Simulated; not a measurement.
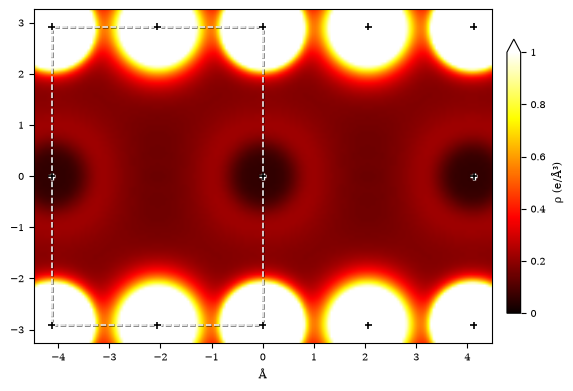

The valence pseudo-density on a plane through atoms (crosses mark nuclei in the plane).

The calculation used an electronic-structure code, DFT r2SCAN, scalar-relativistic, plane waves, PAW.

Candidates:
A. InP, a = 7.28 Å, b = 7.28 Å, c = 4.22 Å, α = 90.00°, β = 90.00°, γ = 90.00°. Space group P4₂/mnm; a structure generated by program, which may or may not match a known phase.
B. Ti3AlN, a = 4.13 Å, b = 4.13 Å, c = 4.13 Å, α = 90.00°, β = 90.00°, γ = 90.00°. Space group Pm-3m; a structure generated by program, which may or may not match a known phase; computed without spin polarisation.

Which candidate gave the map?

Answer. Candidate B: Ti3AlN on the (011) plane of the conventional cell, which holds Ti, Al and N. Ti–N (2.06 Å): ρ is about 0.55 e/Å³ halfway. Ti–Al (2.92 Å): ρ at the midpoint is about 0.19 e/Å³.

Run times: of two timed runs behind this (r2SCAN single point; inputs of 5 to 8 atoms), the shorter took 46 s of wall time and the longer 47 s, on 1 to 4 threads of Intel Xeon 6975P-C (Granite Rapids). The hosts were shared, so the times are rough. The program was a development build.
